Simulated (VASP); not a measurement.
**Run report: C, single-point calculation (part 2 of 2)**

C (P-1, 2 atoms in the cell); DFT, plane waves, PAW, settings varied from a PBE run (VASP 6.6.1); 10×10×10 k-mesh. The structure was built on a prototype by a generator. Some settings of this run were made unusual or wrong on purpose.

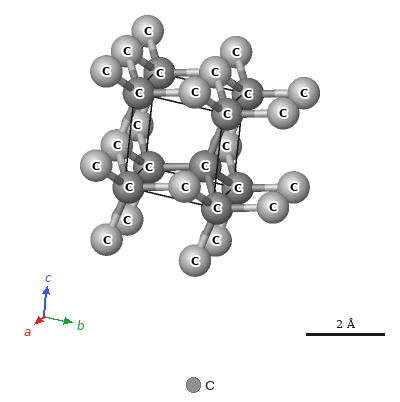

Fig. 1: The structure as given in the input (ball-and-stick view of the reduced cell, seen slightly off an axis; neighbours outside the cell are drawn fainter).

## Parts of OUTCAR, continued
```
  -0.30000000  0.30000000  0.30000000       0.002
  -0.20000000  0.30000000  0.30000000       0.002
  -0.10000000  0.30000000  0.30000000       0.002
  -0.00000000  0.40000000  0.30000000       0.002
   0.10000000  0.40000000  0.30000000       0.002
   0.20000000  0.40000000  0.30000000       0.002
   0.30000000  0.40000000  0.30000000       0.002
   0.40000000  0.40000000  0.30000000       0.002
   0.50000000  0.40000000  0.30000000       0.002
  -0.40000000  0.40000000  0.30000000       0.002
  -0.30000000  0.40000000  0.30000000       0.002
  -0.20000000  0.40000000  0.30000000       0.002
  -0.10000000  0.40000000  0.30000000       0.002
  -0.00000000  0.50000000  0.30000000       0.002
   0.10000000  0.50000000  0.30000000       0.002
   0.20000000  0.50000000  0.30000000       0.002
   0.30000000  0.50000000  0.30000000       0.002
   0.40000000  0.50000000  0.30000000       0.002
   0.50000000  0.50000000  0.30000000       0.002
  -0.40000000  0.50000000  0.30000000       0.002
  -0.30000000  0.50000000  0.30000000       0.002
  -0.20000000  0.50000000  0.30000000       0.002
  -0.10000000  0.50000000  0.30000000       0.002
   0.00000000 -0.40000000  0.30000000       0.002
   0.10000000 -0.40000000  0.30000000       0.002
   0.20000000 -0.40000000  0.30000000       0.002
   0.30000000 -0.40000000  0.30000000       0.002
   0.40000000 -0.40000000  0.30000000       0.002
   0.50000000 -0.40000000  0.30000000       0.002
  -0.40000000 -0.40000000  0.30000000       0.002
  -0.30000000 -0.40000000  0.30000000       0.002
  -0.20000000 -0.40000000  0.30000000       0.002
  -0.10000000 -0.40000000  0.30000000       0.002
   0.00000000 -0.30000000  0.30000000       0.002
   0.10000000 -0.30000000  0.30000000       0.002
   0.20000000 -0.30000000  0.30000000       0.002
   0.30000000 -0.30000000  0.30000000       0.002
   0.40000000 -0.30000000  0.30000000       0.002
   0.50000000 -0.30000000  0.30000000       0.002
  -0.40000000 -0.30000000  0.30000000       0.002
  -0.30000000 -0.30000000  0.30000000       0.002
  -0.20000000 -0.30000000  0.30000000       0.002
  -0.10000000 -0.30000000  0.30000000       0.002
   0.00000000 -0.20000000  0.30000000       0.002
   0.10000000 -0.20000000  0.30000000       0.002
   0.20000000 -0.20000000  0.30000000       0.002
   0.30000000 -0.20000000  0.30000000       0.002
   0.40000000 -0.20000000  0.30000000       0.002
   0.50000000 -0.20000000  0.30000000       0.002
  -0.40000000 -0.20000000  0.30000000       0.002
  -0.30000000 -0.20000000  0.30000000       0.002
  -0.20000000 -0.20000000  0.30000000       0.002
  -0.10000000 -0.20000000  0.30000000       0.002
   0.00000000 -0.10000000  0.30000000       0.002
   0.10000000 -0.10000000  0.30000000       0.002
   0.20000000 -0.10000000  0.30000000       0.002
   0.30000000 -0.10000000  0.30000000       0.002
   0.40000000 -0.10000000  0.30000000       0.002
   0.50000000 -0.10000000  0.30000000       0.002
  -0.40000000 -0.10000000  0.30000000       0.002
  -0.30000000 -0.10000000  0.30000000       0.002
  -0.20000000 -0.10000000  0.30000000       0.002
  -0.10000000 -0.10000000  0.30000000       0.002
   0.00000000  0.00000000  0.40000000       0.002
   0.10000000 -0.00000000  0.40000000       0.002
   0.20000000 -0.00000000  0.40000000       0.002
   0.30000000 -0.00000000  0.40000000       0.002
   0.40000000 -0.00000000  0.40000000       0.002
   0.50000000 -0.00000000  0.40000000       0.002
  -0.40000000  0.00000000  0.40000000       0.002
  -0.30000000  0.00000000  0.40000000       0.002
  -0.20000000  0.00000000  0.40000000       0.002
  -0.10000000  0.00000000  0.40000000       0.002
  -0.00000000  0.10000000  0.40000000       0.002
   0.10000000  0.10000000  0.40000000       0.002
   0.20000000  0.10000000  0.40000000       0.002
   0.30000000  0.10000000  0.40000000       0.002
   0.40000000  0.10000000  0.40000000       0.002
   0.50000000  0.10000000  0.40000000       0.002
  -0.40000000  0.10000000  0.40000000       0.002
  -0.30000000  0.10000000  0.40000000       0.002
  -0.20000000  0.10000000  0.40000000       0.002
  -0.10000000  0.10000000  0.40000000       0.002
  -0.00000000  0.20000000  0.40000000       0.002
   0.10000000  0.20000000  0.40000000       0.002
   0.20000000  0.20000000  0.40000000       0.002
   0.30000000  0.20000000  0.40000000       0.002
   0.40000000  0.20000000  0.40000000       0.002
   0.50000000  0.20000000  0.40000000       0.002
  -0.40000000  0.20000000  0.40000000       0.002
  -0.30000000  0.20000000  0.40000000       0.002
  -0.20000000  0.20000000  0.40000000       0.002
  -0.10000000  0.20000000  0.40000000       0.002
  -0.00000000  0.30000000  0.40000000       0.002
   0.10000000  0.30000000  0.40000000       0.002
   0.20000000  0.30000000  0.40000000       0.002
   0.30000000  0.30000000  0.40000000       0.002
   0.40000000  0.30000000  0.40000000       0.002
   0.50000000  0.30000000  0.40000000       0.002
  -0.40000000  0.30000000  0.40000000       0.002
  -0.30000000  0.30000000  0.40000000       0.002
  -0.20000000  0.30000000  0.40000000       0.002
  -0.10000000  0.30000000  0.40000000       0.002
  -0.00000000  0.40000000  0.40000000       0.002
   0.10000000  0.40000000  0.40000000       0.002
   0.20000000  0.40000000  0.40000000       0.002
   0.30000000  0.40000000  0.40000000       0.002
   0.40000000  0.40000000  0.40000000       0.002
   0.50000000  0.40000000  0.40000000       0.002
  -0.40000000  0.40000000  0.40000000       0.002
  -0.30000000  0.40000000  0.40000000       0.002
  -0.20000000  0.40000000  0.40000000       0.002
  -0.10000000  0.40000000  0.40000000       0.002
  -0.00000000  0.50000000  0.40000000       0.002
   0.10000000  0.50000000  0.40000000       0.002
   0.20000000  0.50000000  0.40000000       0.002
   0.30000000  0.50000000  0.40000000       0.002
   0.40000000  0.50000000  0.40000000       0.002
   0.50000000  0.50000000  0.40000000       0.002
  -0.40000000  0.50000000  0.40000000       0.002
  -0.30000000  0.50000000  0.40000000       0.002
  -0.20000000  0.50000000  0.40000000       0.002
  -0.10000000  0.50000000  0.40000000       0.002
  -0.00000000 -0.40000000  0.40000000       0.002
   0.10000000 -0.40000000  0.40000000       0.002
   0.20000000 -0.40000000  0.40000000       0.002
   0.30000000 -0.40000000  0.40000000       0.002
   0.40000000 -0.40000000  0.40000000       0.002
   0.50000000 -0.40000000  0.40000000       0.002
  -0.40000000 -0.40000000  0.40000000       0.002
  -0.30000000 -0.40000000  0.40000000       0.002
  -0.20000000 -0.40000000  0.40000000       0.002
  -0.10000000 -0.40000000  0.40000000       0.002
   0.00000000 -0.30000000  0.40000000       0.002
   0.10000000 -0.30000000  0.40000000       0.002
   0.20000000 -0.30000000  0.40000000       0.002
   0.30000000 -0.30000000  0.40000000       0.002
   0.40000000 -0.30000000  0.40000000       0.002
   0.50000000 -0.30000000  0.40000000       0.002
  -0.40000000 -0.30000000  0.40000000       0.002
  -0.30000000 -0.30000000  0.40000000       0.002
  -0.20000000 -0.30000000  0.40000000       0.002
  -0.10000000 -0.30000000  0.40000000       0.002
   0.00000000 -0.20000000  0.40000000       0.002
   0.10000000 -0.20000000  0.40000000       0.002
   0.20000000 -0.20000000  0.40000000       0.002
   0.30000000 -0.20000000  0.40000000       0.002
   0.40000000 -0.20000000  0.40000000       0.002
   0.50000000 -0.20000000  0.40000000       0.002
  -0.40000000 -0.20000000  0.40000000       0.002
  -0.30000000 -0.20000000  0.40000000       0.002
  -0.20000000 -0.20000000  0.40000000       0.002
  -0.10000000 -0.20000000  0.40000000       0.002
   0.00000000 -0.10000000  0.40000000       0.002
   0.10000000 -0.10000000  0.40000000       0.002
   0.20000000 -0.10000000  0.40000000       0.002
   0.30000000 -0.10000000  0.40000000       0.002
   0.40000000 -0.10000000  0.40000000       0.002
   0.50000000 -0.10000000  0.40000000       0.002
  -0.40000000 -0.10000000  0.40000000       0.002
  -0.30000000 -0.10000000  0.40000000       0.002
  -0.20000000 -0.10000000  0.40000000       0.002
  -0.10000000 -0.10000000  0.40000000       0.002
   0.00000000  0.00000000  0.50000000       0.001
   0.10000000  0.00000000  0.50000000       0.002
   0.20000000  0.00000000  0.50000000       0.002
   0.30000000 -0.00000000  0.50000000       0.002
   0.40000000 -0.00000000  0.50000000       0.002
   0.50000000 -0.00000000  0.50000000       0.001
   0.00000000  0.10000000  0.50000000       0.002
   0.10000000  0.10000000  0.50000000       0.002
   0.20000000  0.10000000  0.50000000       0.002
   0.30000000  0.10000000  0.50000000       0.002
   0.40000000  0.10000000  0.50000000       0.002
   0.50000000  0.10000000  0.50000000       0.002
  -0.40000000  0.10000000  0.50000000       0.002
  -0.30000000  0.10000000  0.50000000       0.002
  -0.20000000  0.10000000  0.50000000       0.002
  -0.10000000  0.10000000  0.50000000       0.002
  -0.00000000  0.20000000  0.50000000       0.002
   0.10000000  0.20000000  0.50000000       0.002
   0.20000000  0.20000000  0.50000000       0.002
   0.30000000  0.20000000  0.50000000       0.002
   0.40000000  0.20000000  0.50000000       0.002
   0.50000000  0.20000000  0.50000000       0.002
  -0.40000000  0.20000000  0.50000000       0.002
  -0.30000000  0.20000000  0.50000000       0.002
  -0.20000000  0.20000000  0.50000000       0.002
  -0.10000000  0.20000000  0.50000000       0.002
  -0.00000000  0.30000000  0.50000000       0.002
   0.10000000  0.30000000  0.50000000       0.002
   0.20000000  0.30000000  0.50000000       0.002
   0.30000000  0.30000000  0.50000000       0.002
   0.40000000  0.30000000  0.50000000       0.002
   0.50000000  0.30000000  0.50000000       0.002
  -0.40000000  0.30000000  0.50000000       0.002
  -0.30000000  0.30000000  0.50000000       0.002
  -0.20000000  0.30000000  0.50000000       0.002
  -0.10000000  0.30000000  0.50000000       0.002
  -0.00000000  0.40000000  0.50000000       0.002
   0.10000000  0.40000000  0.50000000       0.002
   0.20000000  0.40000000  0.50000000       0.002
   0.30000000  0.40000000  0.50000000       0.002
   0.40000000  0.40000000  0.50000000       0.002
   0.50000000  0.40000000  0.50000000       0.002
  -0.40000000  0.40000000  0.50000000       0.002
  -0.30000000  0.40000000  0.50000000       0.002
  -0.20000000  0.40000000  0.50000000       0.002
  -0.10000000  0.40000000  0.50000000       0.002
  -0.00000000  0.50000000  0.50000000       0.001
   0.10000000  0.50000000  0.50000000       0.002
   0.20000000  0.50000000  0.50000000       0.002
   0.30000000  0.50000000  0.50000000       0.002
   0.40000000  0.50000000  0.50000000       0.002
   0.50000000  0.50000000  0.50000000       0.001

 E-fermi :  12.0426

 k-point     1 :       0.0000    0.0000    0.0000
  band No.  band energies     occupation
      1     -11.7521      2.00000
      2       8.2090      2.00000
      3       9.7130      2.00000
      4      11.6178      2.04617
      5      14.1942      0.00003
      6      15.3862      0.00000
      7      16.5665      0.00000
      8      23.0990      0.00000
      9      29.0941      0.00000
     10      36.1218      0.00000
     11      36.5172      0.00000

 k-point     2 :       0.1000   -0.0000    0.0000
  band No.  band energies     occupation
      1     -11.4747      2.00000
      2       7.1129      2.00000
      3       8.9756      2.00000
      4      10.8365      1.99014
      5      15.0041      0.00000
      6      16.0732      0.00000
      7      17.2473      0.00000
      8      23.4039      0.00000
      9      29.4630      0.00000
     10      33.3808      0.00000
     11      33.8430      0.00000

 k-point     3 :       0.2000   -0.0000    0.0000
  band No.  band energies     occupation
      1     -10.6469      2.00000
      2       4.3652      2.00000
      3       7.8811      2.00000
      4       9.6668      2.00000
      5      16.2049      0.00000
      6      17.4261      0.00000
      7      18.2885      0.00000
      8      24.2298      0.00000
      9      29.9641      0.00000
     10      31.5585      0.00000
     11      32.5319      0.00000

 k-point     4 :       0.3000    0.0000   -0.0000
  band No.  band energies     occupation
      1      -9.2847      2.00000
      2       1.1416      2.00000
      3       7.0031      2.00000
      4       8.7468      2.00000
      5      16.9404      0.00000
      6      18.3099      0.00000
      7      19.1832      0.00000
      8      25.2157      0.00000
      9      30.0691      0.00000
     10      31.2930      0.00000
     11      33.0682      0.00000

 k-point     5 :       0.4000   -0.0000    0.0000
  band No.  band energies     occupation
      1      -7.4382      2.00000
      2      -1.9496      2.00000
      3       6.4497      2.00000
      4       8.1824      2.00000
      5      17.1680      0.00000
      6      18.6151      0.00000
      7      19.6683      0.00000
      8      25.8833      0.00000
      9      30.2954      0.00000
     10      32.5713      0.00000
     11      34.9246      0.00000

 [... the levels of 498 k-points are left out ...]

 k-point   504 :       0.5000    0.5000    0.5000
  band No.  band energies     occupation
      1      -6.1308      2.00000
      2      -4.0237      2.00000
      3       6.4501      2.00000
      4       8.3239      2.00000
      5      17.1423      0.00000
      6      18.9963      0.00000
      7      20.3583      0.00000
      8      26.0755      0.00000
      9      30.6125      0.00000
     10      34.1411      0.00000
     11      34.3338      0.00000

  Total       -0.0288866      0.8863695      0.6309480     -0.5667134     -0.6134807     -0.6722848
  in kB       -4.0962230    125.6903628     89.4706788    -80.3619794    -86.9937508    -95.3323764
  external PRESSURE =      70.3549395 kB  Pullay stress =       0.0000000 kB

 POSITION                                       TOTAL-FORCE (eV/Angst)
 -----------------------------------------------------------------------------------
      1.91060      3.48337      1.84428        -3.740560      0.778721     -0.355083
      0.88701      0.83259      0.89668         3.740560     -0.778721      0.355083
 -----------------------------------------------------------------------------------
    total drift:                                0.000002      0.000000     -0.000002

  FREE ENERGIE OF THE ION-ELECTRON SYSTEM (eV)
  ---------------------------------------------------
  free  energy   TOTEN  =       -17.9508204335 eV

  energy  without entropy=      -17.9507297120  energy(sigma->0) =      -17.95079775
```

The run was set up as follows.

## INCAR
```
ENCUT = 520.000000
EDIFF = 1.00e-07
GGA = PE
PREC = Accurate
IBRION = -1
ISIF = 2
NBANDS = 11
NSW = 0
LASPH = .TRUE.
LCHARG = .FALSE.
LWAVE = .FALSE.
LREAL = .FALSE.
NELM = 96
ISMEAR = 2
SIGMA = 0.6
```

## KPOINTS
```
KPOINTS created by Atomic Simulation Environment
0
Gamma
10 10 10
0 0 0
```

## POSCAR
```
C
 1.0000000000000000
     0.0234000000000000    1.7927999999999999    1.8003000000000000
     1.8047000000000000    0.0305000000000000    1.7932999999999999
     1.8012999999999999    1.7823000000000000    0.0339000000000000
 C
   2
Cartesian
  1.9105987199999999  3.4833661199999999  1.8442839599999998
  0.8870098900000000  0.8325943900000000  0.8966790699999999
```

Run as:
```bash
mpirun -np 1 vasp_std
```

## Outcome

```json
{"quantity": "outcome", "value": "converged"}
{"quantity": "space group (tolerance 0.01 Å)", "value": "P-1 (2)"}
{"quantity": "electrons treated", "value": "8"}
{"quantity": "free energy", "value": "−17.9508 eV"}
{"quantity": "Fermi energy", "value": "12.043 eV"}
{"quantity": "band gap", "value": "2.01 eV"}
{"quantity": "pressure", "value": "7.04 GPa"}
{"quantity": "largest force (length of the vector)", "value": "3.837 eV/Å"}
{"quantity": "hardware", "value": "1 CPU thread, shared host"}
{"quantity": "wall time", "value": "38 s"}
{"quantity": "peak memory", "value": "0.16 GiB"}
```

## What went wrong

Some settings of this run were drawn to be unusual or wrong (NELM = 96; ISMEAR = 2; SIGMA = 0.6). It converged; results that depend on the unusual settings are not reference values.

Hardware: one MPI rank of Intel Xeon Platinum 8488C. The machine was shared with other jobs.
